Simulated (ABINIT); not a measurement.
# Geometry relaxation of Ge (part 1 of 3)

The run: geometry relaxation of Ge (3 atoms in the cell). Method and program: Kohn-Sham DFT of a periodic cell, PBEsol, PseudoDojo NC SR PBEsol v0.4.1 standard, no spin polarisation (ABINIT 10.8.3).

The structure was built on a prototype by a generator; it need not be a known phase.

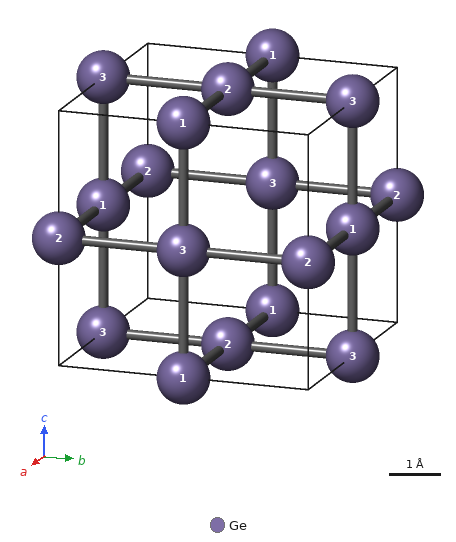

*The input geometry (ball-and-stick view of the cell 2 times as large as that of the calculation, set on its symmetry axes, seen slightly off an axis; atoms are numbered from 1 in the order of the input). An atom can appear more than once, as a periodic image.*

Near neighbours in the periodic cell (some may lie outside the picture): Ge has 4 Ge at 2.62 Å.

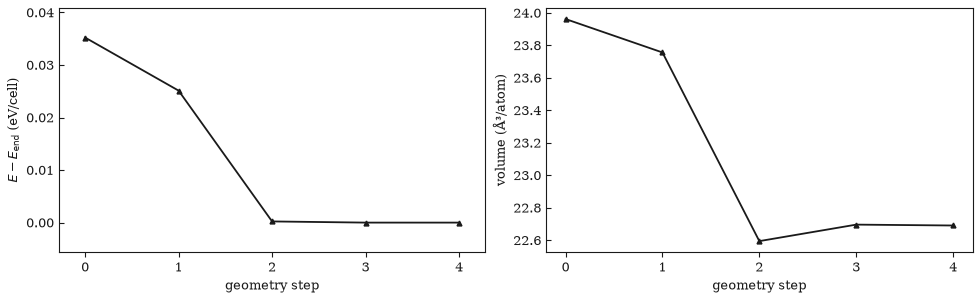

*Progress of the relaxation, step by step (steps are counted from 0).*

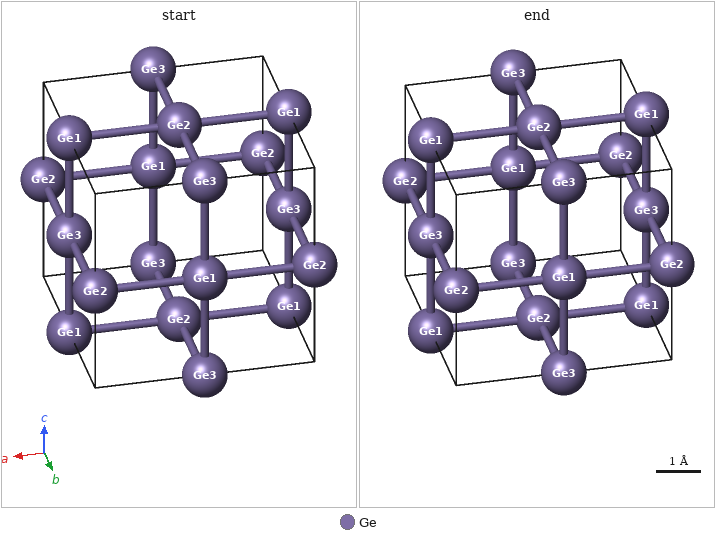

*Before (left) and after (right) the relaxation, at one scale (ball-and-stick view of the cell 2 times as large as that of the calculation, set on its symmetry axes, seen at an oblique angle).*

The atoms keep their places relative to the cell (all moves are under 0.005 Å). The volume changes by −5.3 %, with a = b = c 5.239 → 5.144 Å (−1.8 %). Distances before and after: Ge1–Ge2 2.619 → 2.572 Å. The space group stays Im-3m (No. 229). The energy falls by 35.2 meV per cell of the calculation in 4 geometry steps. All forces vanish by symmetry, so only the cell relaxes. (Atoms are counted from 1 in the order of the input.)

These pictures come from the run below.

**The input**
```
pp_dirpath "./"
pseudos "Ge.upf"

acell 3*1.0 Angstrom
rprim
    -2.6193700000     2.6193700000     2.6193700000
     2.6193700000    -2.6193700000     2.6193700000
     2.6193700000     2.6193700000    -2.6193700000
ntypat 1
znucl 32
natom 3
typat 1 1 1
chkprim 0
chksymtnons 0
tolsym 1.0e-6
xred
            1/2            0.0            1/2
            1/2            1/2            0.0
            0.0            1/2            1/2

ecut 39.0
ecutsm 0.5

kptopt 1
ngkpt 5 5 5
nshiftk 1
shiftk 0.0 0.0 0.0

ixc -116133

nband 26
occopt 3
tsmear 0.05 eV

nstep 80
tolvrs 1.0e-12

iomode 3
prteig 0
prtebands 0
prtwf 0
prtden 0

ionmov 2
optcell 2
ntime 50
tolmxf 2.0e-5
dilatmx 1.08
```

Run as:
```bash
abinit run.abi > log 2>&1
```

**Output**
```
.Version 10.8.3 of ABINIT
 Symmetries : space group Im -3 m (#229); Bravais cI (body-center cubic)
================================================================================
 Values of the parameters that define the memory need of the present run
     intxc =       0    ionmov =       2      iscf =       7    lmnmax =       6
     lnmax =       6     mgfft =      54  mpssoang =       3    mqgrid =    3001
     natom =       3  nloc_mem =       1    nspden =       1   nspinor =       1
    nsppol =       1      nsym =      48    n1xccc =    2501    ntypat =       1
    occopt =       3   xclevel =       2
       mpw =        7143          nfft =      157464          nkpt =          10
================================================================================
================================================================================

--------------------------------------------------------------------------------
------------- Echo of variables that govern the present computation ------------
--------------------------------------------------------------------------------
 -outvars: echo values of preprocessed input variables --------
            acell      1.8897261259E+00  1.8897261259E+00  1.8897261259E+00 Bohr
              amu      7.26100000E+01
          chkprim           0
      chksymtnons           0
          dilatmx      1.08000000E+00
             ecut      3.90000000E+01 Hartree
           ecutsm      5.00000000E-01 Hartree
           ionmov           2
              ixc     -116133
         kptrlatt        5    0    0      0    5    0      0    0    5
          kptrlen      4.28673215E+01
            natom           3
            nband          26
            ngfft          54      54      54
             nkpt          10
            nstep          80
             nsym          48
            ntime          50
           ntypat           1
           occopt           3
          optcell           2
           prtden           0
        prtebands           0
           prteig           0
            prtwf           0
            rprim     -2.6193700000E+00  2.6193700000E+00  2.6193700000E+00
                       2.6193700000E+00 -2.6193700000E+00  2.6193700000E+00
                       2.6193700000E+00  2.6193700000E+00 -2.6193700000E+00
          spgroup         229
           tolmxf      2.00000000E-05
           tolsym      1.00000000E-06
           tolvrs      1.00000000E-12
           tsmear      1.83746611E-03 Hartree
            typat      1  1  1
           xangst      0.0000000000E+00  2.6193700000E+00  0.0000000000E+00
                       3.5055831932E-17  3.5055831932E-17  2.6193700000E+00
                       2.6193700000E+00  0.0000000000E+00  0.0000000000E+00
            xcart      0.0000000000E+00  4.9498919224E+00  0.0000000000E+00
                       6.6245921468E-17  6.6245921468E-17  4.9498919224E+00
                       4.9498919224E+00  0.0000000000E+00  0.0000000000E+00
             xred      5.0000000000E-01  1.3383306647E-17  5.0000000000E-01
                       5.0000000000E-01  5.0000000000E-01  1.3383306647E-17
                       1.3383306647E-17  5.0000000000E-01  5.0000000000E-01
            znucl       32.00000

================================================================================

 chkinp: Checking input parameters for consistency.

================================================================================
== DATASET  1 ==================================================================

--- !DatasetInfo
iteration_state: {dtset: 1, }
dimensions: {natom: 3, nkpt: 10, mband: 26, nsppol: 1, nspinor: 1, nspden: 1, mpw: 7143, }
cutoff_energies: {ecut:  39.0, pawecutdg:  -1.0, }
electrons: {nelect:   4.20000000E+01, charge:   0.00000000E+00, occopt:   3.00000000E+00, tsmear:   1.83746611E-03, }
meta: {optdriver: 0, ionmov: 2, optcell: 2, iscf: 7, paral_kgb: 0, }
...

 Real(R)+Recip(G) space primitive vectors, cartesian coordinates (Bohr,Bohr^-1):
 R(1)= -4.9498919  4.9498919  4.9498919  G(1)=  0.0000000  0.1010123  0.1010123
 R(2)=  4.9498919 -4.9498919  4.9498919  G(2)=  0.1010123  0.0000000  0.1010123
 R(3)=  4.9498919  4.9498919 -4.9498919  G(3)=  0.1010123  0.1010123  0.0000000
 Unit cell volume ucvol=  4.8511772E+02 bohr^3
 Angles (23,13,12)=  1.09471221E+02  1.09471221E+02  1.09471221E+02 degrees

 getcut: wavevector=  0.0000  0.0000  0.0000  ngfft=  54  54  54
         ecut(hartree)=     45.490   => boxcut(ratio)=   2.07451

--- Pseudopotential description ------------------------------------------------
- pspini: atom type   1  psp file is ./Ge.upf
  32.00000  14.00000  180301                  znucl, zion, pspdat
12 -116133 2 -1 1560                          pspcod,pspxc,lmax,lloc,mmax
     nproj     2     2     2

   3.88930670E+03                                ecore*ucvol(ha*bohr**3)
--------------------------------------------------------------------------------

================================================================================

=== [ionmov= 2] Broyden-Fletcher-Goldfarb-Shanno method (forces)
================================================================================

--- Iteration: ( 1/50) Internal Cycle: (1/1)
--------------------------------------------------------------------------------

---SELF-CONSISTENT-FIELD CONVERGENCE--------------------------------------------

--- !BeginCycle
iteration_state: {dtset: 1, itime: 1, icycle: 1, }
solver: {iscf: 7, nstep: 80, nline: 4, wfoptalg: 0, }
tolerances: {tolvrs: 1.00E-12, }
...

     iter   Etot(hartree)      deltaE(h)  residm     vres2
 ETOT  1  -263.54971603080    -2.635E+02 7.802E-01 8.177E+02
 ETOT  2  -267.41218084782    -3.862E+00 1.079E-02 1.005E+03
 ETOT  3  -267.51968639344    -1.075E-01 5.031E-03 2.130E+02
 ETOT  4  -267.53340770754    -1.372E-02 4.362E-03 9.348E+01
 ETOT  5  -267.54393133195    -1.052E-02 6.701E-04 1.151E-01
 ETOT  6  -267.54394880778    -1.748E-05 4.740E-04 3.451E-03
 ETOT  7  -267.54394828697     5.208E-07 6.027E-05 7.920E-03
 ETOT  8  -267.54394920201    -9.150E-07 2.850E-05 4.107E-07
 ETOT  9  -267.54394920206    -5.684E-11 5.113E-06 1.090E-06
 ETOT 10  -267.54394920219    -1.282E-10 3.966E-06 2.064E-11
 ETOT 11  -267.54394920218     9.550E-12 7.784E-07 6.413E-13

 At SCF step   11       vres2   =  6.41E-13 < tolvrs=  1.00E-12 =>converged.

 Cartesian components of stress tensor (hartree/bohr^3)
  sigma(1 1)=  9.57582763E-05  sigma(3 2)=  0.00000000E+00
  sigma(2 2)=  9.57582763E-05  sigma(3 1)=  0.00000000E+00
  sigma(3 3)=  9.57582763E-05  sigma(2 1)=  0.00000000E+00

--- !ResultsGS
iteration_state: {dtset: 1, itime: 1, icycle: 1, }
comment   : Summary of ground state results
lattice_vectors:
- [ -4.9498919,   4.9498919,   4.9498919, ]
- [  4.9498919,  -4.9498919,   4.9498919, ]
- [  4.9498919,   4.9498919,  -4.9498919, ]
lattice_lengths: [   8.57346,    8.57346,    8.57346, ]
lattice_angles: [109.471, 109.471, 109.471, ] # degrees, (23, 13, 12)
lattice_volume:   4.8511772E+02
convergence: {deltae:  9.550E-12, res2:  6.413E-13, residm:  7.784E-07, diffor: null, }
etotal    :  -2.67543949E+02
entropy   :   0.00000000E+00
fermie    :   1.27814530E-01
cartesian_stress_tensor: # hartree/bohr^3
- [  9.57582763E-05,   0.00000000E+00,   0.00000000E+00, ]
- [  0.00000000E+00,   9.57582763E-05,   0.00000000E+00, ]
- [  0.00000000E+00,   0.00000000E+00,   9.57582763E-05, ]
pressure_GPa:  -2.8173E+00
xred      :
- [  5.0000E-01,   1.3383E-17,   5.0000E-01, Ge]
- [  5.0000E-01,   5.0000E-01,   1.3383E-17, Ge]
- [  1.3383E-17,   5.0000E-01,   5.0000E-01, Ge]
cartesian_forces: # hartree/bohr
- [ -0.00000000E+00,  -0.00000000E+00,  -0.00000000E+00, ]
- [ -0.00000000E+00,  -0.00000000E+00,  -0.00000000E+00, ]
- [ -0.00000000E+00,  -0.00000000E+00,  -0.00000000E+00, ]
force_length_stats: {min:   0.00000000E+00, max:   0.00000000E+00, mean:   0.00000000E+00, }
...

 Integrated electronic density in atomic spheres:
 ------------------------------------------------
 Atom  Sphere_radius  Integrated_density
    1        2.00000         11.48317387
    2        2.00000         11.48317387
    3        2.00000         11.48317387

---OUTPUT-----------------------------------------------------------------------

 Cartesian coordinates (xcart) [bohr]
  0.00000000000000E+00  4.94989192241907E+00  0.00000000000000E+00
  6.62459214678239E-17  6.62459214678239E-17  4.94989192241907E+00
  4.94989192241907E+00  0.00000000000000E+00  0.00000000000000E+00
 Reduced coordinates (xred)
  5.00000000000000E-01  1.33833066471174E-17  5.00000000000000E-01
  5.00000000000000E-01  5.00000000000000E-01  1.33833066471174E-17
  1.33833066471174E-17  5.00000000000000E-01  5.00000000000000E-01
 Cartesian forces (fcart) [Ha/bohr]; max,rms= 0.00000E+00 0.00000E+00 (free atoms)
 -0.00000000000000E+00 -0.00000000000000E+00 -0.00000000000000E+00
 -0.00000000000000E+00 -0.00000000000000E+00 -0.00000000000000E+00
 -0.00000000000000E+00 -0.00000000000000E+00 -0.00000000000000E+00
 Gradient of E wrt nuclear positions in reduced coordinates (gred)
  0.00000000000000E+00  0.00000000000000E+00 -0.00000000000000E+00
  0.00000000000000E+00  0.00000000000000E+00 -0.00000000000000E+00
  0.00000000000000E+00  0.00000000000000E+00 -0.00000000000000E+00
 Scale of Primitive Cell (acell) [bohr]
  1.88972612590778E+00  1.88972612590778E+00  1.88972612590778E+00
 Real space primitive translations (rprimd) [bohr]
 -4.94989192241907E+00  4.94989192241907E+00  4.94989192241907E+00
  4.94989192241907E+00 -4.94989192241907E+00  4.94989192241907E+00
  4.94989192241907E+00  4.94989192241907E+00 -4.94989192241907E+00
 Unitary Cell Volume (ucvol) [Bohr^3]=  4.85117722642711E+02
 Angles (23,13,12)= [degrees]
  1.09471220634491E+02  1.09471220634491E+02  1.09471220634491E+02
 Lengths [Bohr]
  8.57346430160461E+00  8.57346430160461E+00  8.57346430160461E+00
 Stress tensor in cartesian coordinates (strten) [Ha/bohr^3]
  9.57582762756079E-05  0.00000000000000E+00  0.00000000000000E+00
  0.00000000000000E+00  9.57582762756148E-05  0.00000000000000E+00
  0.00000000000000E+00  0.00000000000000E+00  9.57582762756079E-05
 Total energy (etotal) [Ha]= -2.67543949202183E+02

--- Iteration: ( 2/50) Internal Cycle: (1/1)
--------------------------------------------------------------------------------

---SELF-CONSISTENT-FIELD CONVERGENCE--------------------------------------------

--- !BeginCycle
iteration_state: {dtset: 1, itime: 2, icycle: 1, }
solver: {iscf: 7, nstep: 80, nline: 4, wfoptalg: 0, }
tolerances: {tolvrs: 1.00E-12, }
...

     iter   Etot(hartree)      deltaE(h)  residm     vres2
 ETOT  1  -267.54139132028    -2.675E+02 2.644E-04 4.188E+01
 ETOT  2  -267.54419358916    -2.802E-03 1.768E-06 1.355E+00
 ETOT  3  -267.54430624777    -1.127E-04 4.175E-06 2.131E-01
 ETOT  4  -267.54432024370    -1.400E-05 1.047E-06 6.817E-03
 ETOT  5  -267.54432066927    -4.256E-07 1.303E-07 1.909E-04
 ETOT  6  -267.54432067633    -7.059E-09 2.098E-08 1.350E-06
 ETOT  7  -267.54432067638    -5.144E-11 4.884E-09 8.173E-09
 ETOT  8  -267.54432067640    -1.756E-11 1.909E-09 8.366E-11
 ETOT  9  -267.54432067639     9.663E-12 1.183E-09 9.799E-13

 At SCF step    9       vres2   =  9.80E-13 < tolvrs=  1.00E-12 =>converged.

 Cartesian components of stress tensor (hartree/bohr^3)
  sigma(1 1)=  8.22841929E-05  sigma(3 2)=  0.00000000E+00
  sigma(2 2)=  8.22841929E-05  sigma(3 1)=  0.00000000E+00
  sigma(3 3)=  8.22841929E-05  sigma(2 1)=  0.00000000E+00

--- !ResultsGS
iteration_state: {dtset: 1, itime: 2, icycle: 1, }
comment   : Summary of ground state results
lattice_vectors:
- [ -4.9356721,   4.9356721,   4.9356721, ]
- [  4.9356721,  -4.9356721,   4.9356721, ]
- [  4.9356721,   4.9356721,  -4.9356721, ]
lattice_lengths: [   8.54883,    8.54883,    8.54883, ]
lattice_angles: [109.471, 109.471, 109.471, ] # degrees, (23, 13, 12)
lattice_volume:   4.8094886E+02
convergence: {deltae:  9.663E-12, res2:  9.799E-13, residm:  1.183E-09, diffor: null, }
etotal    :  -2.67544321E+02
entropy   :   0.00000000E+00
fermie    :   1.30061325E-01
cartesian_stress_tensor: # hartree/bohr^3
- [  8.22841929E-05,   0.00000000E+00,   0.00000000E+00, ]
- [  0.00000000E+00,   8.22841929E-05,   0.00000000E+00, ]
- [  0.00000000E+00,   0.00000000E+00,   8.22841929E-05, ]
pressure_GPa:  -2.4209E+00
xred      :
- [  5.0000E-01,   1.3383E-17,   5.0000E-01, Ge]
- [  5.0000E-01,   5.0000E-01,   1.3383E-17, Ge]
- [  1.3383E-17,   5.0000E-01,   5.0000E-01, Ge]
cartesian_forces: # hartree/bohr
- [ -0.00000000E+00,  -0.00000000E+00,  -0.00000000E+00, ]
- [ -0.00000000E+00,  -0.00000000E+00,  -0.00000000E+00, ]
- [ -0.00000000E+00,  -0.00000000E+00,  -0.00000000E+00, ]
force_length_stats: {min:   0.00000000E+00, max:   0.00000000E+00, mean:   0.00000000E+00, }
...

 Integrated electronic density in atomic spheres:
 ------------------------------------------------
 Atom  Sphere_radius  Integrated_density
    1        2.00000         11.47236011
    2        2.00000         11.47236011
    3        2.00000         11.47236011

---OUTPUT-----------------------------------------------------------------------

 Cartesian coordinates (xcart) [bohr]
  0.00000000000000E+00  4.93567212887182E+00  0.00000000000000E+00
  6.60556136103224E-17  6.60556136103224E-17  4.93567212887182E+00
  4.93567212887182E+00  0.00000000000000E+00  0.00000000000000E+00
 Reduced coordinates (xred)
  5.00000000000000E-01  1.33833066471174E-17  5.00000000000000E-01
  5.00000000000000E-01  5.00000000000000E-01  1.33833066471174E-17
  1.33833066471174E-17  5.00000000000000E-01  5.00000000000000E-01
 Cartesian forces (fcart) [Ha/bohr]; max,rms= 0.00000E+00 0.00000E+00 (free atoms)
 -0.00000000000000E+00 -0.00000000000000E+00 -0.00000000000000E+00
 -0.00000000000000E+00 -0.00000000000000E+00 -0.00000000000000E+00
 -0.00000000000000E+00 -0.00000000000000E+00 -0.00000000000000E+00
 Gradient of E wrt nuclear positions in reduced coordinates (gred)
  0.00000000000000E+00  0.00000000000000E+00 -0.00000000000000E+00
  0.00000000000000E+00  0.00000000000000E+00 -0.00000000000000E+00
  0.00000000000000E+00  0.00000000000000E+00 -0.00000000000000E+00
 Scale of Primitive Cell (acell) [bohr]
  8.54883489670764E+00  8.54883489670764E+00  8.54883489670764E+00
 Real space primitive translations (rprimd) [bohr]
 -4.93567212887182E+00  4.93567212887182E+00  4.93567212887182E+00
  4.93567212887182E+00 -4.93567212887182E+00  4.93567212887182E+00
  4.93567212887182E+00  4.93567212887182E+00 -4.93567212887182E+00
 Unitary Cell Volume (ucvol) [Bohr^3]=  4.80948858387558E+02
 Angles (23,13,12)= [degrees]
  1.09471220634491E+02  1.09471220634491E+02  1.09471220634491E+02
 Lengths [Bohr]
  8.54883489670764E+00  8.54883489670764E+00  8.54883489670764E+00
 Stress tensor in cartesian coordinates (strten) [Ha/bohr^3]
  8.22841928635604E-05  0.00000000000000E+00  0.00000000000000E+00
  0.00000000000000E+00  8.22841928635604E-05  0.00000000000000E+00
  0.00000000000000E+00  0.00000000000000E+00  8.22841928635604E-05
 Total energy (etotal) [Ha]= -2.67544320676387E+02
```

Cost: the PBEsol cell relaxation behind this (3 atoms in its input) took 2.9 min on one thread of AMD EPYC 9R45 (Zen 5). The host was shared with other jobs.
